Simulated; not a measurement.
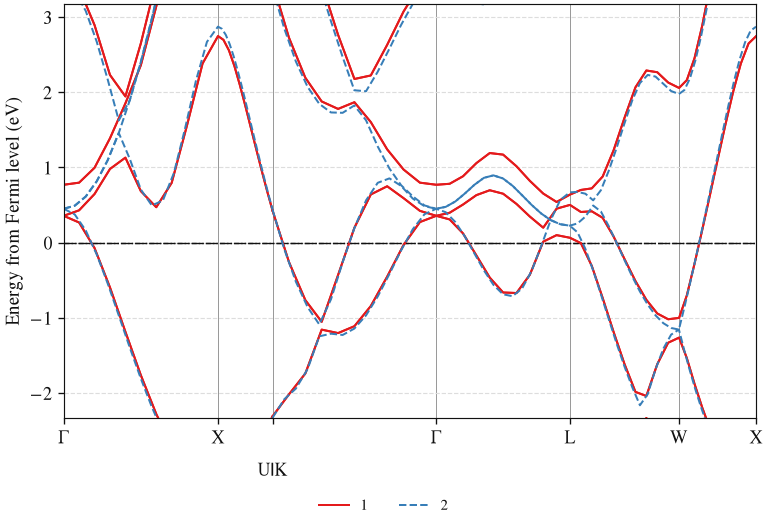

Band structures of Ta, space group Fm-3m, 1 atom in the cell, fcc type, by two methods on the same cell. Each is counted from its own Fermi level.

**Which curve is which? The methods: PBE+SOC, PBE.**

1 is PBE+SOC; 2 is PBE. PBE+SOC gives a metal and PBE gives a metal. Spin-orbit coupling splits levels that are degenerate without it.

Settings. PBE+SOC: DFT PBE, spin-orbit coupling, plane waves, PAW, 18×18×18 k mesh, 420 eV cutoff. PBE: DFT PBE, scalar-relativistic, plane waves, PAW, no spin polarisation, 18×18×18 k mesh, 600 eV cutoff.

Wall times: PBE single point, 10 s on 2 threads; PBE single point with spin-orbit coupling, 27 s on 4 threads. The processor wasn't recorded. This isn't a like-for-like benchmark. The program was a development build.
